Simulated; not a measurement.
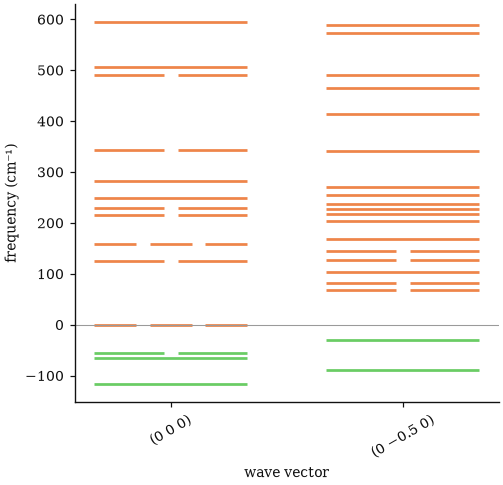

Plotted: phonon frequencies at several wave vectors (in fractions of the reciprocal vectors of the given cell) for InF₃, space group P6_3/mmc (No. 194) (cell built by us, not taken from a database). Imaginary frequencies are drawn as negative.

Starting cell:
```yaml
crystal:
  lattice:
    - [5.62682, 0.00000, 0.00000]
    - [-2.81341, 4.87297, 0.00000]
    - [0.00000, 0.00000, 5.35531]
  atoms:
    - { symbol: In, position: [0.66667, 0.33333, 0.25000] }
    - { symbol: In, position: [0.33333, 0.66667, 0.75000] }
    - { symbol: F, position: [0.50000, 0.00000, 0.00000] }
    - { symbol: F, position: [0.50000, 0.50000, 0.00000] }
    - { symbol: F, position: [0.00000, 0.50000, 0.00000] }
    - { symbol: F, position: [0.50000, 0.00000, 0.50000] }
    - { symbol: F, position: [0.50000, 0.50000, 0.50000] }
    - { symbol: F, position: [0.00000, 0.50000, 0.50000] }
```

Method: harmonic phonon frequencies at the irreducible points of a q mesh with atoms at rest in the given cell, q in fractions of the reciprocal cell vectors, no long-range term at q = 0, imaginary frequencies are negative, the first points where there are many; plane waves with PAW datasets. Level: PBE, no spin polarisation.

wave cutoff 420 eV; k mesh 6×6×4; occupations fixed; pressure 0 GPa; phonon method linear response; q mesh 2×2×1.

Are there unstable modes?

Answer. Six modes are imaginary at (0 0 0) and (0 −0.5 0), the softest at 117.1i cm⁻¹, so the structure is dynamically unstable.

Where does the highest mode lie?

Answer. The highest mode among the wave vectors computed lies at 594.4 cm⁻¹, at (0 0 0) (at the zone centre itself the field of polar modes is left out).

Caveats: vibrations at or below zero.

Time and hardware: the PBE phonon run behind this took 4.7 min on one thread of AMD EPYC 9R45 (Zen 5), with a peak memory of 2 GiB. The command was `dft run input.yaml --threads 1 --pin off --max-ram 2560MiB --backend cpu --events-out ev --progress --plain --runs-dir out`. The host was shared with other jobs. The program was a development build.
